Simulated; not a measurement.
## Lu: single-point calculation

- system: Lu (Fm-3m, 1 atom in the cell)
- method: DFT, PBE, PAW with the program's default frozen-core files, scalar-relativistic, no spin polarisation

Its volume is 0.68 times that of the source entry. It belongs to a series of runs on one base structure; here: volume scaled by 0.68, PAW files. Figures and captions count atoms from 1; the log counts them from 0 in places.

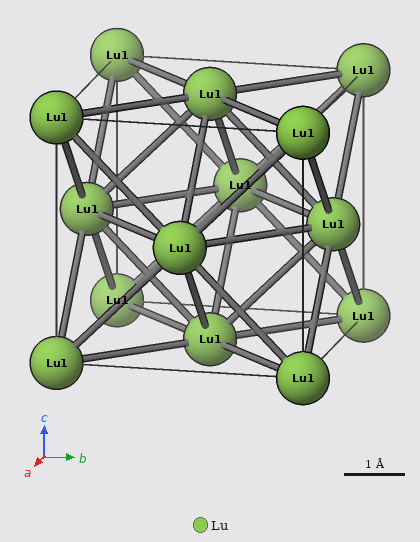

**Figure 1.** The structure as given in the input (ball-and-stick view of the cell 4 times as large as that of the calculation, set on its symmetry axes, seen slightly off an axis; atoms are numbered from 1 in the order of the input). An atom can appear more than once, as a periodic image. Near neighbours in the periodic cell (some may lie outside the picture): Lu has 12 Lu at 3.04 Å.

Input file:
```yaml
crystal:
  lattice:
    - [0.0, 2.1464623869, 2.1464623869]
    - [2.1464623869, 0.0, 2.1464623869]
    - [2.1464623869, 2.1464623869, 0.0]
  atoms:
    - { symbol: Lu, position: [0.0, 0.0, 0.0] }
kpoints:
  mp_grid: { grid: [15, 15, 15] }
scf:
  occupations: { method: fermi_dirac, width: 0.1 }
hamiltonian:
  xc: pbe
  pseudopotentials: { kind: paw }
output:
  forces: true
  stress: true
  eigenvalues: true
  populations: true
  write_density: true
  write_potential: true
  elf: true
  volumetric_format: npy
```

Command:
```bash
dft run input.yaml --threads 1 --pin off --max-ram 2048MiB --backend cpu --events-out ev --progress --plain --runs-dir out
```

The program's output:
```
Lu: projections on atomic orbitals take those of the free atom [Kr 4d10] 4f14 5s2 5p6 5d1 6s2, of charge +0.00 (hamiltonian.pseudopotentials.projection_atoms); the dataset's partial waves leave at most 5.1e-5 of an orbital's norm unspanned inside its sphere
Engine: dft, aarch64-unknown-linux-gnu
Pseudopotentials: kind: paw
Pseudopotential: Lu, paw, valence charge 25, recommended cutoff 420 eV (normal), Lu.paw
Functional definition: PBE
  parameter kappa = 0.804
  parameter beta = 0.06672455060314922
  exchange = pbe_x(kappa = kappa, mu = beta*pi^2/3)
  correlation = pbe_c(beta = beta)
Crystal: 1 atoms, lattice volume = 19.779 Å³
Basis set: ecut = 420 eV, 387 PW (Γ), exchange–correlation on 48×48×48 points (8 copies of the dense FFT grid, shifted against one another)
Bands: 17, of which v1, the nominal top of the filled ones, is band 13 counted from 1 (12 counted from 0)
Symmetry: 48 space group operations
Space group: Fm-3m (ITA 225), of the structure as read, at distance tolerance 2.7e-5 Å
k-points: 120 of 3375
Non-local potential: Lu, projectors of the file, l = 0: 3, l = 1: 2, l = 2: 2, l = 3: 3
PAW form: soft (Blöchl's): semilocal exchange-correlation on the pseudo side does not see the compensation charge
PAW one-centre angular grid: Lu, 590 points (default); XC on 64 Gauss nodes
Initial density: superposition of atomic densities (neutral atoms: chi_scale 0, normalization atom), corrected by the library's trained network
Initial wavefunctions: pseudopotential atomic-orbital guess
Functional: x = pbe(κ = 0.804, μ = 0.2195149727645171), c = pbe(β = 0.06672455060314922)
SCF iter   1: F=—  HF=-14731.730161 eV  |F-HF|=—  |Δ(HF+E_count)|=         —  Δρ=4.32e-3  dr2=2.73e-3  ethr=1.77e-3  ⟨swp⟩=6.0  Hψ=12364  notcnv=0
preconditioner: auto → none  [metal: Δε(μ)=0.062 eV  Ē_g=14.845 eV  σ=0.100 eV  W_gap=0.15  n_scr=8 (ndim 8)  ℏωp=40.0 eV  f_vac=0.000  D(μ)=0.78/eV (n_scr^D=8)  sad-step TF]
SCF iter   2: F=—  HF=-14731.726479 eV  |F-HF|=—  |Δ(HF+E_count)|=   3.68e-3  Δρ=1.71e-3  dr2=4.94e-4  ethr=1.09e-5  ⟨swp⟩=3.5  Hψ=6035  notcnv=0
SCF iter   3: F=—  HF=-14731.726241 eV  |F-HF|=—  |Δ(HF+E_count)|=   2.39e-4  Δρ=9.55e-4  dr2=1.33e-4  ethr=1.98e-6  ⟨swp⟩=3.1  Hψ=4083  notcnv=0
SCF iter   4: F=—  HF=-14731.726214 eV  |F-HF|=—  |Δ(HF+E_count)|=   2.63e-5  Δρ=2.19e-4  dr2=5.05e-6  ethr=5.32e-7  ⟨swp⟩=2.5  Hψ=4065  notcnv=0
SCF iter   5: F=—  HF=-14731.726230 eV  |F-HF|=—  |Δ(HF+E_count)|=   1.54e-5  Δρ=6.57e-5  dr2=4.22e-7  ethr=2.02e-8  ⟨swp⟩=3.1  Hψ=4258  notcnv=0
SCF iter   6: F=-14731.726229 eV  HF=-14731.726229 eV  |F-HF|=1.87e-8  |Δ(HF+E_count)|=   6.87e-7  Δρ=1.42e-5  dr2=9.81e-9  ethr=4.00e-10  ⟨swp⟩=16.0  Hψ=24667  notcnv=0
SCF 1 converged in 6 iterations: F = -14731.726229 eV  dr2 = 9.81e-9
  greatest PAW one-centre occupation: 0.998 electrons in one spin orbital (limit 2), on the Lu atom at site 0 (counted from 0), in its partial waves of l = 0
SCF converged after 6 iterations
Free energy (F): -14731.726229 eV
Harris-Foulkes:  -14731.726229 eV  (|F-HF|=1.87e-8)
Internal energy: -14731.699546 eV  (E = F + TS)
E sigma→0 (E₀):  -14731.712887 eV
Entropy (-TS):   -0.026683 eV (-26.683 meV/atom)
Fermi energy:    20.920908 eV
--- Per-component energies (eV) ---
  E_band       = 187.912720
  E_kinetic    = 430.498232
  E_local      = -5765.428656  (includes V_loc(G=0)·N_el)
  E_nonlocal   = 575.802849
  E_hartree    = 2431.232665
  E_xc         = -222.340178
  E_vxc        = -263.921487  (∫ρ·V_xc dr)
  E_paw        = -7375.563510  (= ΣΔE_a)
  E_vpaw       = 348.490016  (= ΣTr[D̂ρ^β])
  E_aug_tail   = 0.000034  (compensation charges beyond the density's cutoff)
  E_ewald      = -4805.900982
  E_smearing   = -0.026683  (= −TS)
  E_closure    = 0.000000  (closes the sum)
  Σ components = -14731.726229   (vs F -14731.726229, Δ=0.00e0)
--- Forces (eV/Å), atoms counted from 1 ---
  atom   1  Lu     0.00000000    -0.00000000    -0.00000000
  max |Σ_I F_I| component: 2.67e-32 eV/Å
--- Stress (GPa, compression-positive) ---
       31.701898      -0.000000      -0.000000
       -0.000000      31.701898       0.000000
       -0.000000       0.000000      31.701898
  P = ⅓ Tr σ = 31.7019 GPa (317.019 kbar)
--- Band table (eV; the first three rows and the last of 120) ---
  k-point 0: bands = ["-34.6462", "-4.6174", "-4.6174", "-4.6174", "14.0347", "16.3573", "16.5055", "16.5055", "16.5055", "16.7100", "16.7100", "16.7100", "23.4938", "23.4938", "23.4938", "27.1626", "27.1626"]
  k-point 1: bands = ["-34.6392", "-4.6995", "-4.6268", "-4.6268", "14.2323", "16.3621", "16.5025", "16.5105", "16.5105", "16.6992", "16.6992", "16.7104", "23.2911", "23.5926", "23.5926", "27.0349", "27.0349"]
  k-point 2: bands = ["-34.6194", "-4.9259", "-4.6530", "-4.6530", "14.7891", "16.3764", "16.4949", "16.5247", "16.5247", "16.6706", "16.6706", "16.7113", "22.8085", "23.8268", "23.8268", "26.7851", "26.7851"]
  k-point 119: bands = ["-34.4291", "-5.7514", "-5.6766", "-5.2198", "16.4914", "16.5200", "16.5264", "16.5718", "16.5938", "16.6150", "16.6477", "19.5200", "21.1765", "21.8452", "25.0308", "30.5666", "32.2646"]
--- Löwdin populations: 1 site ---
  site symbol       q [e]
     0     Lu     24.9811
  spilling = 0.000754 (of n_electrons = 25.000000)
```

File populations.tsv:
```
# site	symbol	l	j	q
# orbitals = lowdin
# n_electrons = 25.000000
# spilling = 0.000754
# projection_atom_Lu: [Kr 4d10] 4f14 5s2 5p6 5d1 6s2
0	Lu	0_5S	-	1.954206
0	Lu	0_6S	-	0.551977
0	Lu	1_5P	-	5.916423
0	Lu	2_5D	-	2.592902
0	Lu	3_4F	-	13.965635
```

File rho_z.tsv:
```
# z_ang	rho[e/angstrom^3]
# format = dft-planar-average/11
# lattice	0.000000000	2.146462387	2.146462387
# lattice	2.146462387	0.000000000	2.146462387
# lattice	2.146462387	2.146462387	0.000000000
# sites	1
# site	71	0.000000000	0.000000000	0.000000000
0.000000	3.557864e0
0.126482	3.365854e0
0.252963	2.860675e0
0.379445	2.208923e0
0.505926	1.577838e0
0.632408	1.068270e0
0.758889	7.070880e-1
0.885371	4.752647e-1
1.011852	3.380285e-1
1.138334	2.622435e-1
1.264815	2.226138e-1
1.391297	2.033245e-1
1.517778	1.974085e-1
1.644260	2.033245e-1
1.770741	2.226138e-1
1.897223	2.622435e-1
2.023704	3.380285e-1
2.150186	4.752647e-1
2.276667	7.070880e-1
2.403149	1.068270e0
2.529630	1.577838e0
2.656112	2.208923e0
2.782593	2.860675e0
2.909075	3.365854e0
```

File v_z.tsv:
```
# z_ang	v_es[eV]	v_tot[eV]
# format = dft-planar-average/11
# xc	pbe
# density_cutoff_ev	1680
# datasets	Lu=:simpson_from_first_knot:soft
# lattice	0.000000000	2.146462387	2.146462387
# lattice	2.146462387	0.000000000	2.146462387
# lattice	2.146462387	2.146462387	0.000000000
# sites	1
# site	71	0.000000000	0.000000000	0.000000000
0.000000	-1.317438e0	-1.605502e1
0.126482	-8.815118e-1	-1.552084e1
0.252963	3.823243e-1	-1.396663e1
0.379445	2.348913e0	-1.153146e1
0.505926	4.831226e0	-8.431781e0
0.632408	7.610889e0	-4.935853e0
0.758889	1.046336e1	-1.333091e0
0.885371	1.316527e1	2.085661e0
1.011852	1.549421e1	5.042303e0
1.138334	1.726539e1	7.310036e0
1.264815	1.841219e1	8.788252e0
1.391297	1.902187e1	9.562503e0
1.517778	1.921343e1	9.797963e0
1.644260	1.902187e1	9.562503e0
1.770741	1.841219e1	8.788252e0
1.897223	1.726539e1	7.310036e0
2.023704	1.549421e1	5.042303e0
2.150186	1.316527e1	2.085661e0
2.276667	1.046336e1	-1.333091e0
2.403149	7.610889e0	-4.935853e0
2.529630	4.831226e0	-8.431781e0
2.656112	2.348913e0	-1.153146e1
2.782593	3.823243e-1	-1.396663e1
2.909075	-8.815118e-1	-1.552084e1
```

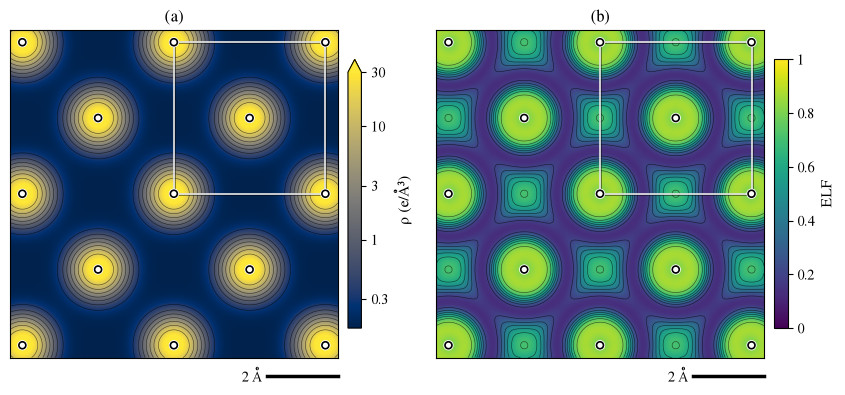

**Figure 2.** (a) valence pseudo-density; (b) ELF on the (001) plane of the conventional cell. Circles mark the nuclei in the plane (Lu). Atoms in the plane: Lu. Lu–Lu (3.04 Å): the density is about 0.19 e/Å³ at the midpoint; the ELF is about 0.15 at the midpoint (no localised pair between them). Away from the nuclei the density in this plane falls to 0.17 e/Å³ at its lowest.  The strong features right at Lu lie inside the PAW spheres (semicore, d or f shells) and say nothing about bonding. In a PAW calculation such maps are meaningful between the atoms, not at the nuclei.

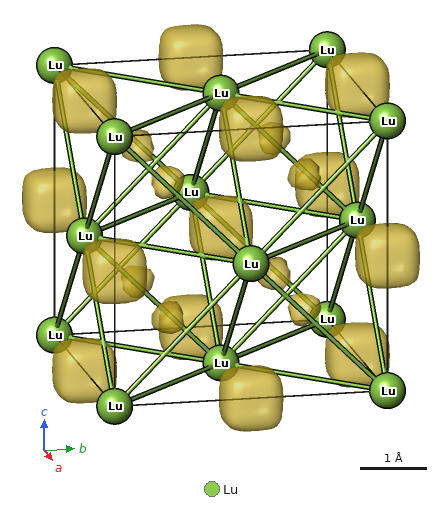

**Figure 3.** Isosurface of the electron localisation function at 0.5 (yellow), seen slightly off an axis. Only the valence region is drawn (cores and ρ < 0.01 e/Å³ removed). Sticks mark near contacts. The outline is the cell set on symmetry axes. Profiles from the grid: Lu–Lu (3.04 Å): the ELF is about 0.15 at the midpoint (no shared electron pair).

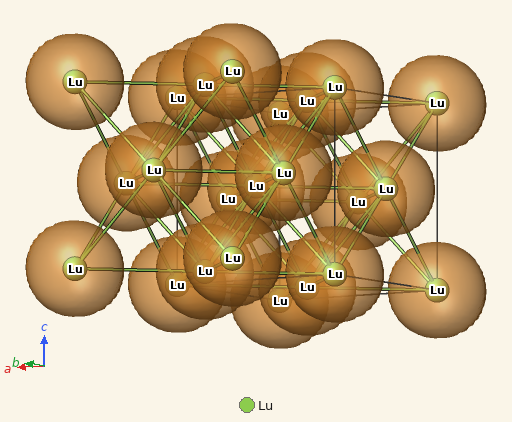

**Figure 4.** Isosurface of the valence charge density (pseudo) at 0.4 e/Å³ (orange), seen at an oblique angle. Sticks mark near contacts. The outline is the cell set on symmetry axes. At this value the density breaks into separate islands; it holds about 90 % of the electrons treated as valence. It is pinched off along the Lu–Lu (3.04 Å) contacts. On the grid the lowest density along these lines, outside the cores, is 0.19 e/Å³ (Lu–Lu, 3.04 Å).

Summary:

| quantity | value |
| --- | --- |
| outcome | converged |
| space group (tolerance 0.01 Å) | Fm-3m (225) |
| electrons treated | 25 |
| free energy | −14731.7262 eV |
| Fermi energy | 20.921 eV |
| pressure | 31.70 GPa |
| largest force (length of the vector) | under 0.001 eV/Å |
| hardware | 1 thread of Arm Neoverse V2, 24 GiB of memory available, shared host |
| wall time | 3.6 s |
| peak memory | 0.32 GiB |

Notes:

The cell is under a pressure of 32 GPa at this level, so it is not at its volume of zero pressure.
